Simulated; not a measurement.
```yaml
crystal:
  lattice:
    - [4.42749, 0.00000, 0.00000]
    - [0.00000, 13.28120, 0.00000]
    - [0.00000, 0.00000, 6.25197]
  atoms:
    - { symbol: As, position: [0.00000, 0.33173, 0.00072] }
    - { symbol: As, position: [0.50000, 0.83173, 0.50072] }
    - { symbol: In, position: [0.50000, 0.32525, 0.23927] }
    - { symbol: In, position: [0.00000, 0.82525, 0.73927] }
    - { symbol: As, position: [0.00000, 0.66827, 0.00072] }
    - { symbol: As, position: [0.50000, 0.16827, 0.50072] }
    - { symbol: In, position: [0.50000, 0.67475, 0.23927] }
    - { symbol: In, position: [0.00000, 0.17475, 0.73927] }
    - { symbol: Sb, position: [0.50000, 0.50000, 0.49795] }
    - { symbol: Sb, position: [0.00000, 0.00000, 0.99795] }
    - { symbol: In, position: [0.50000, 0.00000, 0.27207] }
    - { symbol: In, position: [0.00000, 0.50000, 0.77207] }
```

Space group Imm2; started from the ordered alloy on zincblende lattice prototype, which need not be the ambient phase.

Computed with DFT, PBE, plane waves, PAW.

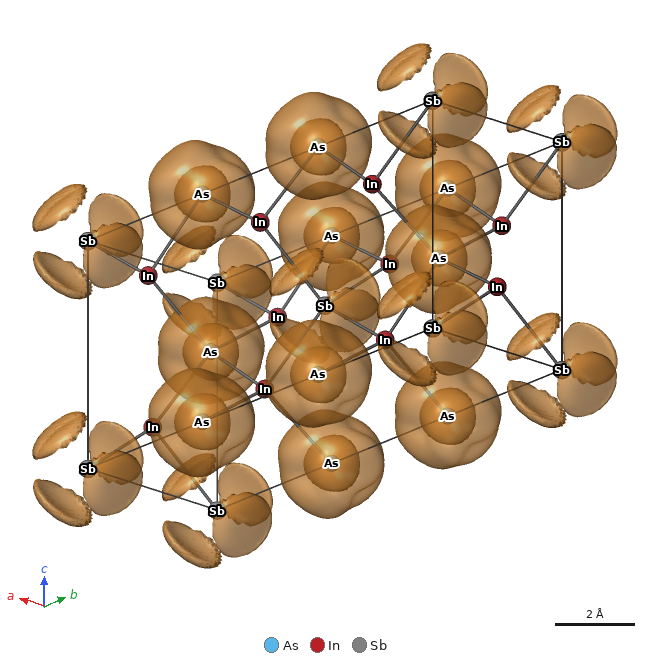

In3SbAs2. Isosurface of the ELF at 0.6 (orange), seen at an oblique angle. Core shells and regions of very low density are left out. Sticks mark near contacts.

Core electrons are frozen (PAW), and the valence fields are smoothed inside the atomic spheres.

### What do the ELF domains correspond to?

The surface consists of eight regions between bonded In–Sb atoms (shared pairs) and four regions on As in which the atom's valence shell and bonds are merged, counted in one cell of 12 atoms. Any copies at cell faces, edges or corners count once. Along the contacts the grid gives the following. In–As (2.65 Å): the ELF peaks at about 0.75 between the atoms. In–Sb (2.80 Å): the ELF peaks at about 0.65 between the atoms.

The PBE band structure behind this (6 atoms in its input) took 30 s on 4 threads of Arm Neoverse V2, with a peak memory of 1.1 GiB. Command: `dft run input.yaml --threads 4 --pin off --max-ram 6451MiB --backend cpu --events-out ev --progress --plain --runs-dir out`. The host was shared, so the time is rough. The program was a development build.
